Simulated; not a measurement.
## Geometry relaxation of Ge3Si2 (part 2 of 2)

Ge3Si2 (P-3m1, 5 atoms in the cell); DFT PBE, scalar-relativistic, plane waves, PAW, no spin polarisation; cutoff 420 eV, 12×12×6 k-mesh, Gaussian smearing of 0.1 eV. The structure was made by a generator, so it may or may not be a known phase.

Geometry of the input (Å; fractional positions):
```
4.0617  0.0000  0.0000
-2.0309  3.5176  0.0000
0.0000  0.0000  6.7863
Si 0.3333  0.6667  0.2146
Si 0.6667  0.3333  0.7854
Ge 0.3333  0.6667  0.6325
Ge 0.6667  0.3333  0.3675
Ge 0.0000  0.0000  0.0000
```

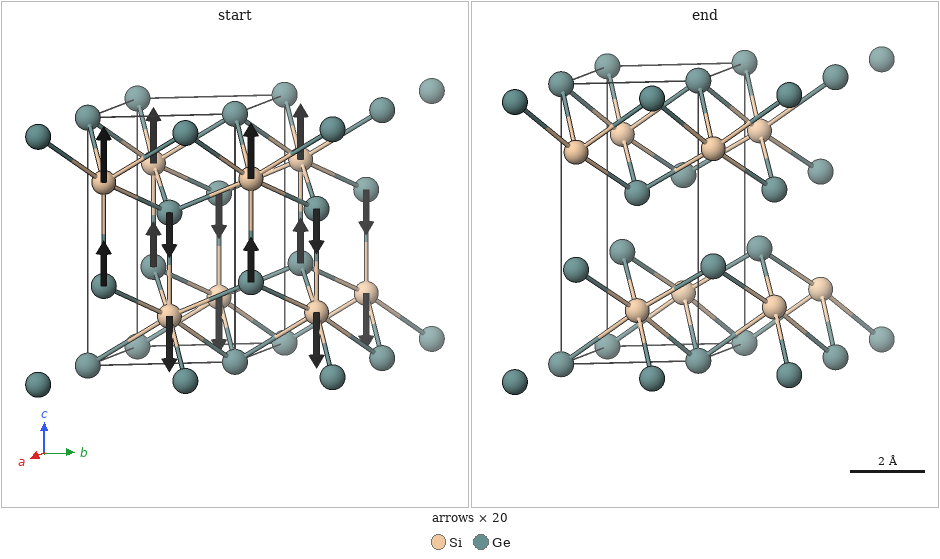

Figure 1. Before (left) and after (right) the relaxation, at one scale (ball-and-stick view of the cell of the calculation, repeated 2 × 2 × 1, seen slightly off an axis). The black arrows give the displacements (without the part carried along by the change of the cell), magnified 20 times. Over 13 geometry steps the energy falls by 11.1 meV per atom. Largest force component: 0.049 eV/Å at the start, 0.0018 eV/Å at the end. The pressure goes from −0.01 to −0.02 GPa. The line search rejected the trial step at point 5 (counted from 0) and went back. The largest moves relative to the cell, 0.077 Å, are those of Si1 and Si2. Largest moves by element: Si 0.077 Å, Ge 0.063 Å. Cell: a = b 4.062 → 3.785 Å (−6.8 %), c 6.786 → 7.667 Å (+13.0 %). Volume −1.9 %. Among the contacts that change: Si1–Ge3 2.836 → 3.219 Å, Si1–Ge5 2.760 → 2.690 Å, Si1–Ge4 2.564 → 2.549 Å. Among the angles that change: Si1–Ge4–Si1 104.7° → 95.9°, Ge4–Si1–Ge4 104.7° → 95.9°, Ge4–Si1–Ge5 79.9° → 87.2°. The space group stays P-3m1 (No. 164). The energy change given includes the shifts at the re-selections in mid-walk, which come without any move. A last SCF at the same geometry on a re-selected plane-wave basis shifts the energy by next to nothing (0.0 meV per atom). (Atoms are counted from 1 in the order of the input.)

```
basis re-selected at this cell: Δ(F+E_penalty+E_count) = -3.881e-5 eV, ΔP = +0.002 GPa vs the last step (what re-selecting the basis moved, of the pressure what is left beyond the Pulay correction that the steps carried, after the strain that the cell walked since its last selection, with what the two solves' SCF thresholds leave and, on support functions, any second-order correction that the steps lacked; it is no measure of the basis error at this ecutwfc). This SCF's stress stands 2.27e-2 GPa from its target on what of the cell is left free (relax.cell.stress_tol is 5.00e-2 GPa) and its largest allowed force component is 1.81e-3 eV/Å (relax.f_tol is 1.00e-2 eV/Å): within both
SCF converged after 7 iterations
Free energy (F): -14154.843067 eV
Harris-Foulkes:  -14154.843067 eV  (|F-HF|=7.28e-12)
Internal energy: -14154.833190 eV  (E = F + TS)
E sigma→0 (E₀):  -14154.838129 eV
Entropy (-TS):   -0.009877 eV (-1.975 meV/atom)
Fermi energy:    9.250306 eV
--- Per-component energies (eV) ---
  E_band       = -377.665141
  E_kinetic    = 410.359518
  E_local      = -7289.737589  (includes V_loc(G=0)·N_el)
  E_nonlocal   = 1300.424667
  E_hartree    = 3208.996813
  E_xc         = -336.738329
  E_vxc        = -286.626298  (∫ρ·V_xc dr)
  E_paw        = -7077.302841  (= ΣΔE_a)
  E_vpaw       = -930.079971  (= ΣTr[D̂ρ^β])
  E_aug_tail   = 0.000918  (compensation charges beyond the density's cutoff)
  E_ewald      = -4370.836347
  E_smearing   = -0.009877  (= −TS)
  E_closure    = -0.000000  (closes the sum)
  Σ components = -14154.843067   (vs F -14154.843067, Δ=0.00e0)
--- Forces (eV/Å), atoms counted from 1 ---
  atom   1  Si     0.00000000     0.00000000    -0.00127135
  atom   2  Si     0.00000000    -0.00000000     0.00127135
  atom   3  Ge     0.00000000    -0.00000000    -0.00181322
  atom   4  Ge    -0.00000000     0.00000000     0.00181322
  atom   5  Ge    -0.00000000     0.00000000     0.00000000
  max |Σ_I F_I| component: 1.85e-17 eV/Å
--- Stress (GPa, compression-positive) ---
       -0.022673      -0.000000      -0.000000
       -0.000000      -0.022673       0.000000
       -0.000000       0.000000      -0.011911
  P = ⅓ Tr σ = -0.0191 GPa (-0.191 kbar)
--- Band table (eV; the first three rows and the last of 100) ---
  k-point 0: bands = ["-15.3132", "-15.3132", "-15.3028", "-15.2965", "-15.2965", "-15.2900", "-15.2876", "-15.2876", "-15.2761", "-15.2761", "-15.2600", "-15.2484", "-15.2484", "-15.2197", "-15.2197", "-3.5623", "-1.3945", "-0.8594", "5.6872", "6.1554", "8.8854", "8.8854", "9.4915", "9.4915", "10.3955", "10.6899", "10.6899", "11.5267", "12.1899", "12.1899"]
  k-point 1: bands = ["-15.3129", "-15.3129", "-15.3028", "-15.2967", "-15.2967", "-15.2900", "-15.2878", "-15.2878", "-15.2762", "-15.2762", "-15.2599", "-15.2484", "-15.2484", "-15.2196", "-15.2196", "-3.4948", "-1.9049", "-0.2302", "4.5399", "7.3119", "8.9025", "8.9025", "9.5297", "9.5297", "10.3833", "10.5333", "10.5333", "11.4969", "12.2672", "12.2672"]
  k-point 2: bands = ["-15.3122", "-15.3122", "-15.3028", "-15.2971", "-15.2971", "-15.2900", "-15.2880", "-15.2880", "-15.2764", "-15.2764", "-15.2599", "-15.2485", "-15.2485", "-15.2193", "-15.2193", "-3.2925", "-2.4894", "0.6859", "3.2913", "8.5333", "8.9371", "8.9371", "9.6482", "9.6482", "10.2204", "10.2204", "10.2439", "11.5586", "12.3348", "12.3476"]
  k-point 99: bands = ["-15.3189", "-15.3029", "-15.3029", "-15.2845", "-15.2840", "-15.2840", "-15.2817", "-15.2817", "-15.2723", "-15.2723", "-15.2646", "-15.2557", "-15.2425", "-15.2425", "-15.2208", "0.6240", "0.6240", "0.8209", "1.5186", "1.5186", "4.1746", "6.3293", "6.3293", "7.1200", "7.1200", "7.7354", "8.4457", "13.9639", "13.9639", "15.3525"]
--- Relaxed structure (14 steps of the walk, 13 accepted, 2 SCFs on fresh bases) ---
  F+E_penalty+E_count = -14154.84306712 eV   max|allowed force component| = 1.813e-3 eV/Å   (the final SCF, on the basis selected at the relaxed cell)
  cell:  # Å, volume = 95.1117 Å³
    - [3.7848534436949346, -2.2703629571208703e-34, 1.8162903656966963e-33]
    - [-1.8924267218474673, 3.277779231840829, -1.1918820364244217e-32]
    - [3.034634825196303e-33, -2.124244377637412e-32, 7.666638236981713]
  atoms:
    - { symbol: Si, position: [0.33333333333333337, 0.6666666666666667, 0.2045137069622039] }
    - { symbol: Si, position: [0.6666666666666667, 0.33333333333333337, 0.7954862930377962] }
    - { symbol: Ge, position: [0.33333333333333337, 0.6666666666666667, 0.6243569978567588] }
    - { symbol: Ge, position: [0.6666666666666667, 0.33333333333333337, 0.3756430021432413] }
    - { symbol: Ge, position: [-6.918249734658165e-36, -5.018900820276268e-35, 1.6934886909805195e-19] }
```

### Trajectory as extended XYZ (Å, eV, eV/Å), 16 frames, from step=1 to step=16
```
5
Lattice="4.0617 0.0000 0.0000 -2.0309 3.5176 0.0000 0.0000 0.0000 6.7863" Properties=species:S:1:pos:R:3:forces:R:3 step=1 energy=-14154.78740 pressure_GPa=-0.01
Si    0.0000    2.3451    1.4562    0.0000   0.0000  -0.0487
Si    2.0309    1.1725    5.3301    0.0000   0.0000   0.0487
Ge    0.0000    2.3451    4.2926    0.0000   0.0000   0.0261
Ge    2.0309    1.1725    2.4937    0.0000   0.0000  -0.0261
Ge    0.0000    0.0000    0.0000    0.0000   0.0000   0.0000
5
Lattice="4.0441 0.0000 0.0000 -2.0220 3.5023 0.0000 0.0000 0.0000 6.8550" Properties=species:S:1:pos:R:3:forces:R:3 step=2 energy=-14154.79457 pressure_GPa=-0.15
Si    0.0000    2.3349    1.4656    0.0000   0.0000  -0.0491
Si    2.0220    1.1674    5.3894    0.0000   0.0000   0.0491
Ge    0.0000    2.3349    4.3346    0.0000   0.0000   0.0262
Ge    2.0220    1.1674    2.5205    0.0000   0.0000  -0.0262
Ge    0.0000    0.0000    0.0000    0.0000   0.0000   0.0000
5
Lattice="4.0206 0.0000 0.0000 -2.0103 3.4819 0.0000 0.0000 0.0000 6.9313" Properties=species:S:1:pos:R:3:forces:R:3 step=3 energy=-14154.80272 pressure_GPa=-0.16
Si    0.0000    2.3213    1.4751    0.0000   0.0000  -0.0376
Si    2.0103    1.1606    5.4562    0.0000   0.0000   0.0376
Ge    0.0000    2.3213    4.3808    0.0000   0.0000   0.0223
Ge    2.0103    1.1606    2.5505    0.0000   0.0000  -0.0223
Ge    0.0000    0.0000    0.0000    0.0000   0.0000   0.0000
5
Lattice="3.9438 0.0000 0.0000 -1.9719 3.4155 0.0000 0.0000 0.0000 7.1007" Properties=species:S:1:pos:R:3:forces:R:3 step=4 energy=-14154.81279 pressure_GPa=0.59
Si    0.0000    2.2770    1.4727    0.0000   0.0000   0.0341
Si    1.9719    1.1385    5.6280    0.0000   0.0000  -0.0341
Ge    0.0000    2.2770    4.4948    0.0000   0.0000  -0.0810
Ge    1.9719    1.1385    2.6059    0.0000   0.0000   0.0810
Ge    0.0000    0.0000    0.0000    0.0000   0.0000   0.0000
5
Lattice="3.8596 0.0000 0.0000 -1.9298 3.3425 0.0000 0.0000 0.0000 7.4320" Properties=species:S:1:pos:R:3:forces:R:3 step=5 energy=-14154.83440 pressure_GPa=-0.09
Si    0.0000    2.2283    1.5487    0.0000   0.0000  -0.0842
Si    1.9298    1.1142    5.8834    0.0000   0.0000   0.0842
Ge    0.0000    2.2283    4.6602    0.0000   0.0000  -0.0004
Ge    1.9298    1.1142    2.7719    0.0000   0.0000   0.0004
Ge    0.0000    0.0000    0.0000    0.0000   0.0000   0.0000
5
Lattice="3.7350 0.0000 0.0000 -1.8675 3.2346 0.0000 0.0000 0.0000 7.7631" Properties=species:S:1:pos:R:3:forces:R:3 step=6 energy=-14154.81723 pressure_GPa=0.59 accepted=F
Si    0.0000    2.1564    1.5454    0.0000   0.0000   0.1502
Si    1.8675    1.0782    6.2177    0.0000   0.0000  -0.1502
Ge    0.0000    2.1564    4.8637    0.0000   0.0000  -0.1196
Ge    1.8675    1.0782    2.8994    0.0000   0.0000   0.1196
Ge    0.0000    0.0000    0.0000    0.0000   0.0000   0.0000
5
Lattice="3.8308 0.0000 0.0000 -1.9154 3.3175 0.0000 0.0000 0.0000 7.5135" Properties=species:S:1:pos:R:3:forces:R:3 step=7 energy=-14154.83794 pressure_GPa=-0.07
Si    0.0000    2.2117    1.5441    0.0000   0.0000  -0.0049
Si    1.9154    1.1058    5.9695    0.0000   0.0000   0.0049
Ge    0.0000    2.2117    4.7045    0.0000   0.0000  -0.0204
Ge    1.9154    1.1058    2.8090    0.0000   0.0000   0.0204
Ge    0.0000    0.0000    0.0000    0.0000   0.0000   0.0000
5
Lattice="3.8213 0.0000 0.0000 -1.9107 3.3094 0.0000 0.0000 0.0000 7.5215" Properties=species:S:1:pos:R:3:forces:R:3 step=8 energy=-14154.83813 pressure_GPa=0.11
Si    0.0000    2.2062    1.5445    0.0000   0.0000  -0.0190
Si    1.9107    1.1031    5.9771    0.0000   0.0000   0.0190
Ge    0.0000    2.2062    4.7005    0.0000   0.0000  -0.0049
Ge    1.9107    1.1031    2.8210    0.0000   0.0000   0.0049
Ge    0.0000    0.0000    0.0000    0.0000   0.0000   0.0000
5
Lattice="3.8254 0.0000 0.0000 -1.9127 3.3129 0.0000 0.0000 0.0000 7.5132" Properties=species:S:1:pos:R:3:forces:R:3 step=9 energy=-14154.83829 pressure_GPa=0.03
Si    0.0000    2.2086    1.5402    0.0000   0.0000  -0.0085
Si    1.9127    1.1043    5.9730    0.0000   0.0000   0.0085
Ge    0.0000    2.2086    4.6957    0.0000   0.0000  -0.0077
Ge    1.9127    1.1043    2.8175    0.0000   0.0000   0.0077
Ge    0.0000    0.0000    0.0000    0.0000   0.0000   0.0000
5
Lattice="3.8314 0.0000 0.0000 -1.9157 3.3181 0.0000 0.0000 0.0000 7.4905" Properties=species:S:1:pos:R:3:forces:R:3 step=10 energy=-14154.83845 pressure_GPa=-0.02
Si    0.0000    2.2121    1.5310    0.0000   0.0000   0.0007
Si    1.9157    1.1060    5.9596    0.0000   0.0000  -0.0007
Ge    0.0000    2.2121    4.6789    0.0000   0.0000  -0.0078
Ge    1.9157    1.1060    2.8116    0.0000   0.0000   0.0078
Ge    0.0000    0.0000    0.0000    0.0000   0.0000   0.0000
5
Lattice="3.8314 0.0000 0.0000 -1.9157 3.3181 0.0000 0.0000 0.0000 7.4905" Properties=species:S:1:pos:R:3:forces:R:3 step=11 energy=-14154.84130 pressure_GPa=0.05
Si    0.0000    2.2121    1.5310    0.0000   0.0000   0.0009
Si    1.9157    1.1060    5.9596    0.0000   0.0000  -0.0009
Ge    0.0000    2.2121    4.6789    0.0000   0.0000  -0.0080
Ge    1.9157    1.1060    2.8116    0.0000   0.0000   0.0080
Ge    0.0000    0.0000    0.0000    0.0000   0.0000   0.0000
5
Lattice="3.8206 0.0000 0.0000 -1.9103 3.3087 0.0000 0.0000 0.0000 7.5369" Properties=species:S:1:pos:R:3:forces:R:3 step=12 energy=-14154.84177 pressure_GPa=-0.00
Si    0.0000    2.2058    1.5426    0.0000   0.0000  -0.0012
Si    1.9103    1.1029    5.9943    0.0000   0.0000   0.0012
Ge    0.0000    2.2058    4.7069    0.0000   0.0000   0.0016
Ge    1.9103    1.1029    2.8300    0.0000   0.0000  -0.0016
Ge    0.0000    0.0000    0.0000    0.0000   0.0000   0.0000
5
Lattice="3.8038 0.0000 0.0000 -1.9019 3.2942 0.0000 0.0000 0.0000 7.6012" Properties=species:S:1:pos:R:3:forces:R:3 step=13 energy=-14154.84231 pressure_GPa=0.04
Si    0.0000    2.1961    1.5597    0.0000   0.0000  -0.0105
Si    1.9019    1.0981    6.0415    0.0000   0.0000   0.0105
Ge    0.0000    2.1961    4.7506    0.0000   0.0000  -0.0040
Ge    1.9019    1.0981    2.8506    0.0000   0.0000   0.0040
Ge    0.0000    0.0000    0.0000    0.0000   0.0000   0.0000
5
Lattice="3.7838 0.0000 0.0000 -1.8919 3.2768 0.0000 0.0000 0.0000 7.6762" Properties=species:S:1:pos:R:3:forces:R:3 step=14 energy=-14154.84289 pressure_GPa=-0.00
Si    0.0000    2.1846    1.5746    0.0000   0.0000  -0.0132
Si    1.8919    1.0923    6.1016    0.0000   0.0000   0.0132
Ge    0.0000    2.1846    4.7969    0.0000   0.0000  -0.0074
Ge    1.8919    1.0923    2.8793    0.0000   0.0000   0.0074
Ge    0.0000    0.0000    0.0000    0.0000   0.0000   0.0000
5
Lattice="3.7849 0.0000 0.0000 -1.8924 3.2778 0.0000 0.0000 0.0000 7.6666" Properties=species:S:1:pos:R:3:forces:R:3 step=15 energy=-14154.84303 pressure_GPa=-0.02
Si    0.0000    2.1852    1.5679    0.0000   0.0000  -0.0013
Si    1.8924    1.0926    6.0987    0.0000   0.0000   0.0013
Ge    0.0000    2.1852    4.7867    0.0000   0.0000  -0.0018
Ge    1.8924    1.0926    2.8799    0.0000   0.0000   0.0018
Ge    0.0000    0.0000    0.0000    0.0000   0.0000   0.0000
5
Lattice="3.7849 0.0000 0.0000 -1.8924 3.2778 0.0000 0.0000 0.0000 7.6666" Properties=species:S:1:pos:R:3:forces:R:3 step=16 energy=-14154.84307 pressure_GPa=-0.02
Si    0.0000    2.1852    1.5679    0.0000   0.0000  -0.0013
Si    1.8924    1.0926    6.0987    0.0000   0.0000   0.0013
Ge    0.0000    2.1852    4.7867    0.0000   0.0000  -0.0018
Ge    1.8924    1.0926    2.8799    0.0000   0.0000   0.0018
Ge    0.0000    0.0000    0.0000    0.0000   0.0000   0.0000
```

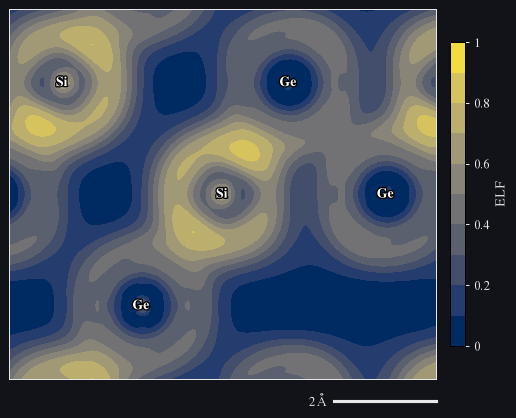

Figure 2. Electron localisation function on the (110) plane of the conventional cell. The section cuts through Si and Ge sites. Si–Ge (2.55 Å): the ELF is about 0.75 at the midpoint. Si–Ge (2.69 Å): the ELF is about 0.65 at the midpoint. The fields are those of the smooth PAW valence density.

### Results in brief

- outcome: converged
- space group (tolerance 0.01 Å): P-3m1 (164)
- electrons treated: 50
- free energy: −14154.8431 eV
- Fermi energy: 9.250 eV
- gap on the k-point mesh: none (metallic)
- pressure: −0.02 GPa
- final volume: 95.11 Å³
- largest force (length of the vector) at the end: 0.002 eV/Å
- final cell: a = 3.785 Å, b = 3.785 Å, c = 7.667 Å, α = 90.00°, β = 90.00°, γ = 120.00°
- hardware: 1 thread of Arm Neoverse V2, 24 GiB of memory available, shared host
- wall time: 3.8 min
- peak memory: 0.51 GiB
